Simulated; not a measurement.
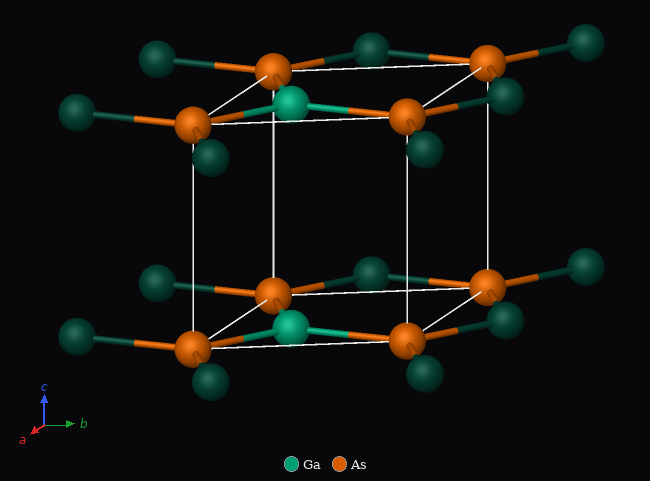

The figure gives a ball-and-stick picture of the atoms, viewed slightly off an axis. Thin lines show the simulation cell, with boundary atoms drawn in all their periodic places. Bonds that leave the box are completed with the atoms at their other ends, in fainter colours.

```yaml
crystal:
  lattice:
    - [4.07258, 0.00000, 0.00000]
    - [-2.03629, 3.52696, 0.00000]
    - [0.00000, 0.00000, 4.37570]
  atoms:
    - { symbol: Ga, position: [0.66667, 0.33333, 0.00000] }
    - { symbol: As, position: [0.00000, 0.00000, 0.00000] }
```

Method: DFT PBE+D3(BJ), scalar-relativistic, plane waves, PAW; a cutoff energy of 420 eV, an 18×18×16 mesh of k-points, Gaussian smearing of 0.1 eV, no spin polarisation.

**State the Bader charges by element.**

Ga +0.68 e; As -0.68 e.

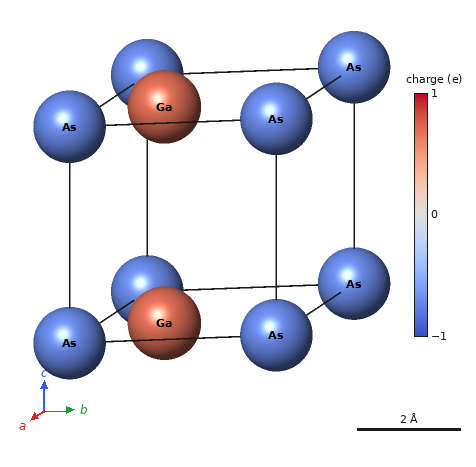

The atoms coloured by those charges.

Provenance: a structure type filled with these elements by a generator (whether the compound takes this form wasn't checked). Earlier steps of the study may have refined or changed the cell and positions. The program was used for an electronic-structure calculation on it.

Cost: the PBE+D3(BJ) single point behind this (2 atoms in its input) took 3.2 min (wall time) on one thread of Arm Neoverse N1, with a peak memory of 0.72 GiB. Command: `dft run input.yaml --threads 1 --pin off --max-ram 2560MiB --backend cpu --events-out ev --progress --plain --runs-dir out`. The host was shared with other jobs. The program was a development build.
